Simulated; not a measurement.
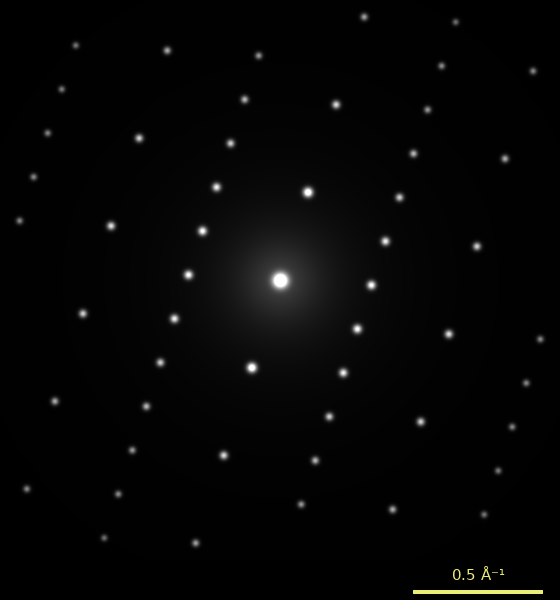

The pattern is a kinematic simulation for 200 kV electrons (no multiple scattering; isotropic B = 0.3 Å²).

Phase: In, space group C2/c (No. 15), a = 3.23 Å, b = 11.14 Å, c = 3.42 Å, β = 116.51°. Structure: coordinates from a relaxation with DFT, PBE, plane waves (420 eV) with PAW, scalar-relativistic; the starting structure was generated, so it need not be a known form of this composition.

```csv
atom,site,symmetry,x,y,z
In,4e,2,0.5000,0.8742,0.7500
```

Q: Determine the zone axis from the geometry of the pattern.

A: The spots form a centred rectangular net whose two shortest vectors correspond to d = 5.57 Å and 2.80 Å, 75.4° apart. They index as 0 2 0 (itself too weak to see) and 1 1 0, so the zone axis is ±[001]. The zone [101] gives nearly the same net, so geometry alone does not settle it; this pattern was computed for [001].

Q: Which reflections of this zone are missing, and why?

A: The lattice centring (C) removes all reflections that break h + k = 2n; reflections such as 0 2 0, 0 6 0, 2 -2 0 are allowed by the space group alone, but for these atoms absent or too weak to see.

Q: List the strongest reflections.

A: Strongest reflections with d > 0.98 Å, one of each family (|F|² from tabulated Gaussian fits of the electron scattering factors, times a small damping for the curvature of the Ewald sphere):

```csv
hkl,d (Å),I (strongest = 100)
0 4 0,2.786,100
1 1 0,2.800,50
1 3 0,2.282,38
2 0 0,1.446,31
0 8 0,1.393,28
2 4 0,1.284,23
```

The PBE relaxation behind this (2 atoms in its input) needed 12 min (wall time) on one thread (processor not recorded). The program was a development build.
